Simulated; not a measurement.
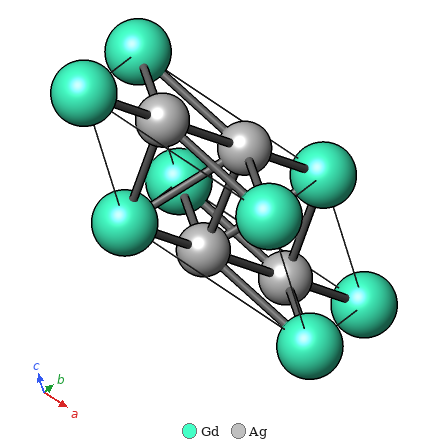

System: GdAg₂, space group I4/mmm (No. 139) (cell built by us, not taken from a database). The picture shows the cell.

The given structure:
```
CELL_PARAMETERS angstrom
-1.87903 1.87903 4.63858
1.87903 -1.87903 4.63858
1.87903 1.87903 -4.63858
ATOMIC_POSITIONS crystal
Gd 0.00000 0.00000 0.00000
Ag 0.32849 0.32849 0.00000
Ag 0.67151 0.67151 0.00000
```

Input of one of the runs behind the figure:
```
crystal:
  lattice:
    - [-1.8790342355, 1.8790342355, 4.6385778702]
    - [1.8790342355, -1.8790342355, 4.6385778702]
    - [1.8790342355, 1.8790342355, -4.6385778702]
  atoms:
    - { symbol: Gd, position: [0.0, 0.0, 0.0] }
    - { symbol: Ag, position: [0.328490951, 0.328490951, 0.0] }
    - { symbol: Ag, position: [0.671509049, 0.671509049, 0.0] }
basis:
  ecutwfc: 420
  ecutrho_ratio: 4
kpoints:
  mp_grid: { grid: [10, 10, 10] }
hamiltonian:
  xc: pbesol
  hubbard: { sites: [{ species: Gd, l: f, u_eff: 4.0 }] }
scf:
  occupations: { method: gaussian, width: 0.05 }
output:
  forces: true
  stress: true
  eigenvalues: true
  populations: true
  hubbard: { sites: [{ species: Gd, l: f }] }
```

Launched with:
```bash
dft run input.yaml --threads 4 --pin off --max-ram 9216MiB --backend cpu --events-out ev --progress --plain --runs-dir out
```

Computed with an electronic-structure code: plane-wave density functional theory, PAW datasets, Gaussian smearing 0.05 eV: magnetic starts at the geometry given; energies counted from the first row's state on a like mesh; signs (u up, d down) over the magnetic atoms in order; propagation vectors in reciprocal vectors of the given cell. Level: PBEsol+U, collinear spin. Hubbard U_eff: Gd 4 eV.

- PAW set: soft_2
- wave cutoff: 420 eV
- k mesh of first row: 10×10×10

Key: 1 = ferromagnetic (signs u); 2 = no spin polarisation; 3 = antiferromagnetic, doubled cell, propagation vector 0, 0, 1/2 (signs ud).

Predict the energy relative to the first start of each magnetic start.

Among these starts the lowest is no. 3, at −3 meV/atom; the next, no. 1, is 3 meV/atom higher.

| magnetic start | energy relative to the first start (meV/atom) | largest moment (μB) | pressure (GPa) |
| --- | --- | --- | --- |
| no. 1 | 0 | 7.082 | −2.93 |
| no. 2 | 3367 | 0.000 | −0.86 |
| no. 3 | −3 | 7.112 | −3.00 |

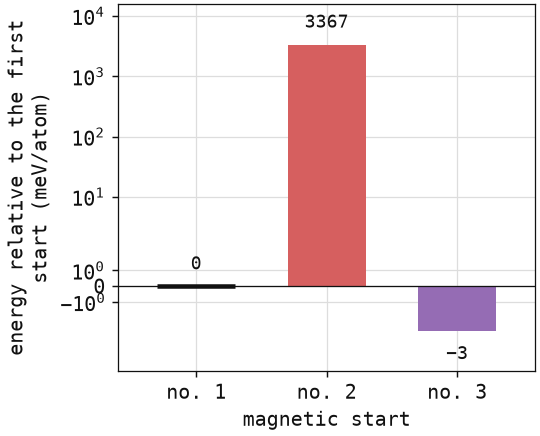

The energy axis is linear near zero and logarithmic beyond.

Wall-clock times, where recorded: PBEsol+U single point (2 runs, 3 to 6 atoms), 40 s to 1.9 min each; PBEsol+U fixed-volume relaxation (3 atoms), 1.8 min. They ran on 4 threads of AMD EPYC 7571. The times give a sense of scale, and aren't a controlled comparison. The hosts were shared, so the times are rough. The program was a development build.
